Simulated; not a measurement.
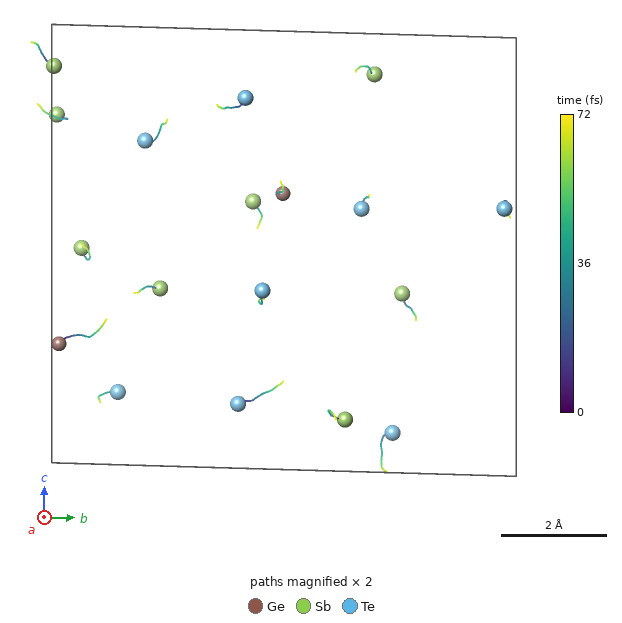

A Born-Oppenheimer molecular dynamics run of an amorphous cell of composition GeSb$_{4}$Te$_{4}$ (18 atoms in the cell), 72 fs long. Lines trace each atom's path, coloured by time; spheres stand at the starting positions. The excursions are magnified 2 times. Seen along the a axis in the simulation cell.

The calculation used an electronic-structure code, DFT PBE, scalar-relativistic, plane waves, PAW. Run with plane-wave cutoff 320 eV; k-point mesh 1 × 1 × 1; Fermi-Dirac smearing 0.19 eV; volume 1.04 times that of the reference cell; set temperature 2200 K; time step 3 fs.

Input file:
```yaml
crystal:
  lattice:
    - [8.020447, 0.036569, -0.258236]
    - [0.036569, 8.872817, -0.127032]
    - [-0.258236, -0.127032, 8.385919]
  atoms:
    - { symbol: Ge, position: [0.6260661941, 0.4975668742, 0.6295627756] }
    - { symbol: Ge, position: [0.6976960475, 0.0151804606, 0.2721169447] }
    - { symbol: Sb, position: [0.1322323176, 0.4333843805, 0.6094978371] }
    - { symbol: Sb, position: [0.8225002564, 0.6312731125, 0.1179578249] }
    - { symbol: Sb, position: [0.1866123719, 0.0106876128, 0.7947781878] }
    - { symbol: Sb, position: [0.6886667521, 0.0044901904, 0.9056275341] }
    - { symbol: Sb, position: [0.1127136546, 0.754354623, 0.4092074799] }
    - { symbol: Sb, position: [0.3591374021, 0.2331777528, 0.4049046636] }
    - { symbol: Sb, position: [0.4881335506, 0.6948422956, 0.907567223] }
    - { symbol: Sb, position: [0.0902273623, 0.0639956939, 0.4922446228] }
    - { symbol: Te, position: [0.4109385918, 0.400893707, 0.1468508579] }
    - { symbol: Te, position: [0.0256318978, 0.1420420814, 0.1659270092] }
    - { symbol: Te, position: [0.8200449403, 0.4534111732, 0.4067704332] }
    - { symbol: Te, position: [0.1282289149, 0.7335915681, 0.090937772] }
    - { symbol: Te, position: [0.9281173828, 0.4168659116, 0.8453556169] }
    - { symbol: Te, position: [0.7977622472, 0.9744826383, 0.609449029] }
    - { symbol: Te, position: [0.3707149919, 0.6669401614, 0.5998811109] }
    - { symbol: Te, position: [0.4254273754, 0.2007889979, 0.7410315189] }
  symmetry: { detect: false }
basis:
  ecutwfc: 320
  xc_grid: 1
kpoints:
  mp_grid: { grid: [1, 1, 1], shift: [0.25, 0.25, 0.25] }
hamiltonian:
  xc: pbe
scf:
  occupations: { method: fermi_dirac, width: 0.1896 }
  lower_state_search: "off"
  convergence: { dr2_threshold: 1.0e-05 }
output:
  forces: true
  stress: true
md:
  timestep: 3.0
  n_steps: 24
  ensemble: nvt_langevin
  friction: 0.03
  temperature: 2200.0
  initial_velocities: maxwell_boltzmann
  seed: 13247
```

Launched with:
```bash
dft run input.yaml --threads 2 --pin off --max-ram 5120MiB --backend cpu --events-out ev --progress --plain --runs-dir out
```

**Describe the motion.**

In the second half of the run the atoms are, in the root-mean-square, this far from where they began (common drift taken out): Ge 0.31 Å, Sb 0.26 Å, Te 0.26 Å. The run lasts only 72 fs, too short to tell vibration from diffusion. The mean temperature in the second half is 2554 K (standard deviation 386 K). The temperature is still climbing (1970 K in the second quarter, 2817 K in the last), so the run isn't equilibrated. The potential energy still changes at the end, so equilibrium isn't shown. The potential energy in the second half lies on average 113 meV per atom below the first frame. The mean pressure there is 6.3 GPa.

Limits of the set-up: the cutoff lies below the recommended one; the periodic images lie only 8.0 Å apart, so the values are limited by the cell's size.

Cost: 3.3 min on 2 threads of Intel(R) Xeon(R) Processor @ 2.50GHz (Skylake/Cascade Lake), on a shared host, peak memory 0.76 GiB.
